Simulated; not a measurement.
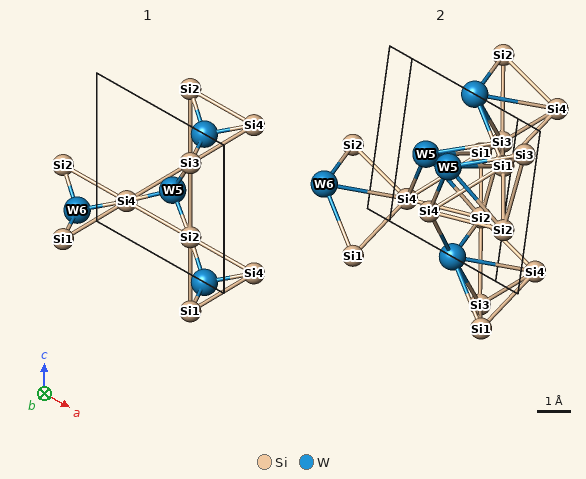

Two geometries of solid Si2W (built on the random type) (coarse preliminary run), drawn at one scale. One is the start of a relaxation, the other its converged end. The picture is a ball-and-stick view of the cell of the calculation, seen along the b axis.

The calculation used DFT PBE, scalar-relativistic, plane waves, PAW. Settings: plane-wave cutoff 420 eV; k-point mesh 4 × 4 × 4; occupations gaussian; smearing width 0.1 eV; no spin polarisation; cell and atoms relaxed; force threshold 0.04 eV/Å; at most 70 steps.

### Which one is relaxed?

Structure 2 is the relaxed one. Case: random cell with space group I4_1md (No. 109). After 18 accepted moves (21 points after the start) the energy has fallen by 101.269 eV per cell of the calculation. Largest force component: 13 eV/Å at the start, 0.00073 eV/Å at the end. Pressure: 377.18 GPa at the start and 0.05 GPa at the end. The line search rejected the trial step at point 16 of the run, counted from 0. At 2 points the geometry stayed and the basis and grid were re-selected for the new cell (energy shift of 46.2 meV per cell of the calculation at most each time). The largest moves relative to the cell, 1.15 Å, are those of W5 and W6. W5 goes along [−1 −1 0]. By element the largest moves are W 1.15 Å, Si 0.72 Å. The drawn cell changes as follows: a = b = c 4.797 → 5.190 Å (+8.2 %), α 108.8° → 101.0°, β 108.8° → 101.0°, γ 110.8° → 128.2°; the volume changes by +16.3 %. Among the contacts that change: Si1–W5 4.892 → 2.488 Å, Si1–Si2 2.793 → 4.182 Å, Si1–W5 (another image) 1.588 → 2.651 Å, Si1–W6 1.522 → 2.423 Å. New bonds form: Si1–W5 (4.89 → 2.49 Å), Si2–W5 (4.89 → 2.49 Å), Si3–W6 (4.89 → 2.49 Å), Si4–W6 (4.89 → 2.49 Å). Among the angles between lasting bonds that change: W5–Si1–W6 174.9° → 86.8°, Si3–Si1–W6 139.4° → 100.2°, Si1–W6–Si3 100.9° → 63.3°. The space group stays I4_1md (No. 109).

Time and hardware: the PBE cell relaxation behind this (6 atoms in its input) needed 2.2 min of wall time on one thread of Intel Xeon Platinum 8259CL (Skylake/Cascade Lake), with a peak memory of 0.39 GiB. The command was `dft run input.yaml --threads 1 --pin off --max-ram 2560MiB --backend cpu --events-out ev --progress --plain --runs-dir out`. The host was shared with other jobs. The program was a development build.
